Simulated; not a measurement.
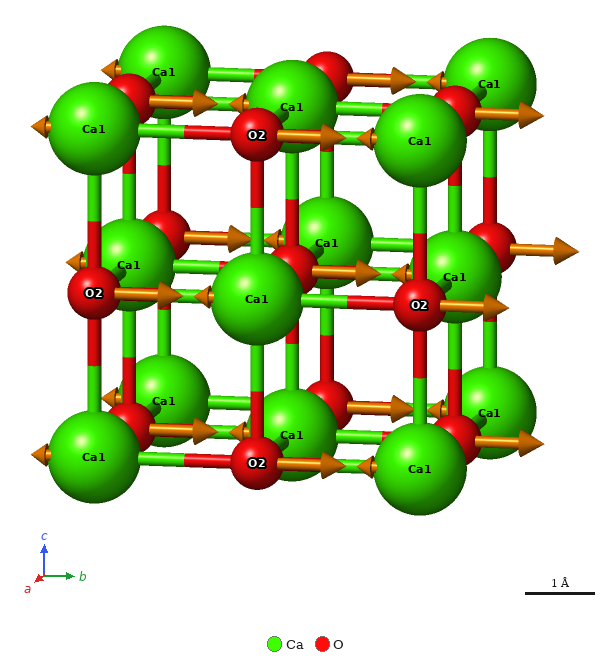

One vibrational mode of a crystal of CaO (a generated structure) at the zone centre. The orange arrows give the relative displacements of the atoms. The picture is a ball-and-stick view of the conventional cell (4 times the calculation's cell), seen slightly off an axis. Lengths and directions refer to the drawn axes.

Method: DFT PBE, scalar-relativistic, plane waves, PAW.

The input:
```yaml
crystal:
  lattice:
    - [0.0, 2.4153706272, 2.4153706272]
    - [2.4153706272, 0.0, 2.4153706272]
    - [2.4153706272, 2.4153706272, 0.0]
  atoms:
    - { symbol: Ca, position: [0.0, 0.0, 0.0] }
    - { symbol: O, position: [0.5, 0.5, 0.5] }
basis:
  ecutwfc: 420
kpoints:
  mp_grid: { grid: [8, 8, 8] }
hamiltonian:
  xc: pbe
scf:
  occupations: { method: fixed }
output:
  eigenvalues: true
phonons:
  method: dfpt
  dielectric: true
  rigid_motions: translations
  eigenvectors: true
  qmesh: [4, 4, 4]
  temperatures: { t_max: 1000, t_step: 100 }
  qpath:
    path:
      - [[0.0, 0.0, 0.0], [0.5, 0.0, 0.5], [0.625, 0.25, 0.625]]
      - [[0.375, 0.375, 0.75], [0.0, 0.0, 0.0], [0.5, 0.5, 0.5], [0.5, 0.25, 0.75], [0.5, 0.0, 0.5]]
    npoints: 8
```

Launched with:
```bash
dft run input.yaml --threads 1 --pin off --max-ram 2560MiB --backend cpu --events-out ev --progress --plain --runs-dir out
```

Frequencies are those without the non-analytic (LO–TO) term.

### Give the symmetry, activity and frequency of this mode.

This is the T₁u mode (triply degenerate; one member of the set is drawn) at 31.7 meV, the only optical level, infrared-active by symmetry. The O sublattice moves against the Ca sublattice, along b; it stretches short Ca–O bonds (2.42 Å); the kinetic energy is shared as O 71 %, Ca 29 %. Its infrared intensity is 33 (D/Å)²/amu for the set. The value is the transverse one; the longitudinal partner lies at 537 cm⁻¹.

Cost: the PBE phonon run behind this took 2.4 min of wall time on one thread of Intel Xeon at 2.7 GHz, with a peak memory of 0.78 GiB. The host was shared with other jobs. The program was a development build.
